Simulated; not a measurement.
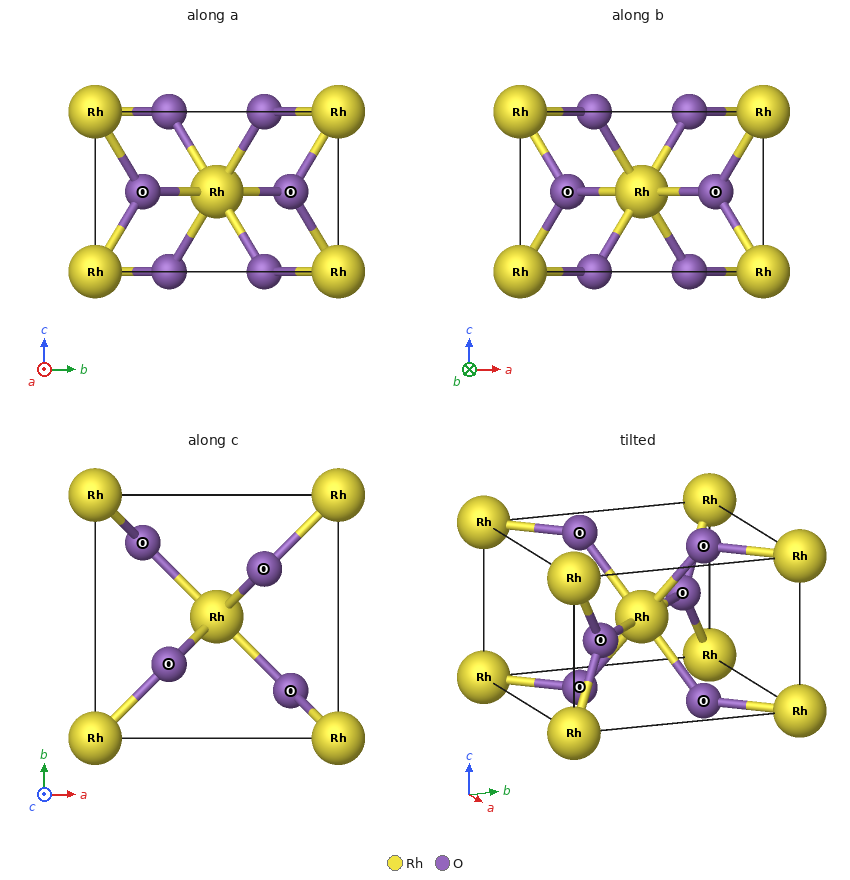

View along the a axis, along the b axis, along the c axis and slightly off an axis, drawn as a ball-and-stick model. The frame is the conventional unit cell; atoms at its boundary are shown with their periodic copies.

Lattice parameters: a = 4.5455 Å, b = 4.5455 Å, c = 2.9880 Å, α = 90.000°, β = 90.000°, γ = 90.000°.

**Set out the cell and atoms as a CIF in P1 with every atom of the cell, with free fractional coordinates to two decimals.**

```cif
data_structure
_symmetry_space_group_name_H-M 'P 1'
_symmetry_Int_Tables_number 1
_cell_length_a 4.5455
_cell_length_b 4.5455
_cell_length_c 2.9880
_cell_angle_alpha 90.000
_cell_angle_beta 90.000
_cell_angle_gamma 90.000
_cell_volume 61.74
loop_
_atom_site_label
_atom_site_type_symbol
_atom_site_fract_x
_atom_site_fract_y
_atom_site_fract_z
_atom_site_occupancy
Rh1 Rh 0.00 0.00 0.00 1
Rh2 Rh 0.50 0.50 0.50 1
O1 O 0.30 0.30 0.00 1
O2 O 0.70 0.70 0.00 1
O3 O 0.80 0.20 0.50 1
O4 O 0.20 0.80 0.50 1
```

The model is a generated cell, made by putting these elements into a known structure type (the compound may or may not exist in this form); its atoms and cell weren't optimised. It went into a calculation with the program.

At this level of theory the cell isn't at rest (compressed, at 12 GPa), so its distances can differ from those at equilibrium, the more so the softer the solid.

The run behind this (6 atoms in its input) took 98 s of wall time on one thread (processor not recorded). The program was a development build.
